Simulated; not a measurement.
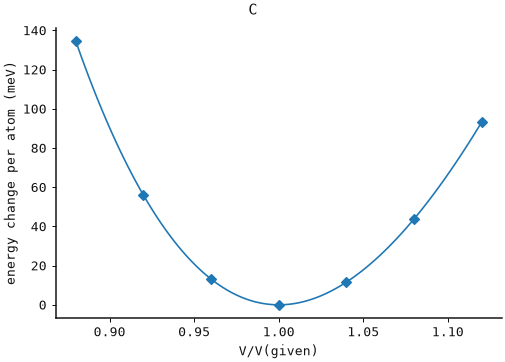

The plot gives the computed energy change per atom against V/V(given) for C, space group P6_3/mmc (No. 194).

Structure:
```cif
data_structure
_symmetry_space_group_name_H-M 'P 1'
_symmetry_Int_Tables_number 1
_cell_length_a 2.4589
_cell_length_b 2.4589
_cell_length_c 7.1762
_cell_angle_alpha 90.000
_cell_angle_beta 90.000
_cell_angle_gamma 120.000
_cell_volume 37.58
loop_
_atom_site_label
_atom_site_type_symbol
_atom_site_fract_x
_atom_site_fract_y
_atom_site_fract_z
_atom_site_occupancy
C1 C 0.00000 0.00000 0.25000 1
C2 C 0.00000 0.00000 0.75000 1
C3 C 0.33333 0.66667 0.25000 1
C4 C 0.66667 0.33333 0.75000 1
```

How it was computed, with an electronic-structure code: plane-wave DFT, scalar-relativistic PAW made under PBE with cores redone for the functional, no dispersion; the given relaxed cell is scaled uniformly, energy at zero smearing counts from the unscaled cell, pressure at the given Fermi-Dirac smearing is positive in compression. Level: PBEsol, no spin polarisation.

- wave cutoff: 420 eV
- smearing width: 0.05 eV
- k mesh: 14×14×4

V(given) is 9.39 Å³/atom.

From this curve and the settings, what does the calculation give for the pressure at the same points?

The pressure falls from 42.09 GPa at V/V(given) 0.88 to −24.31 GPa at 1.12, and changes sign near 1.00.

```json
{"V/V(given)": "0.88", "pressure (GPa)": "42.09"}
{"V/V(given)": "0.92", "pressure (GPa)": "25.40"}
{"V/V(given)": "0.96", "pressure (GPa)": "11.54"}
{"V/V(given)": "1.00", "pressure (GPa)": "0.00"}
{"V/V(given)": "1.04", "pressure (GPa)": "-9.61"}
{"V/V(given)": "1.08", "pressure (GPa)": "-17.62"}
{"V/V(given)": "1.12", "pressure (GPa)": "-24.31"}
```

Note: bonds stretch with the cell, so the curve is stiffer than the relaxed crystal.

Timing: 7 timed runs behind this (PBEsol equation of state; inputs of 4 atoms) needed 0.36 to 0.45 s of wall time each (median 0.43 s), on 4 threads (processor not recorded). The program was a development build.
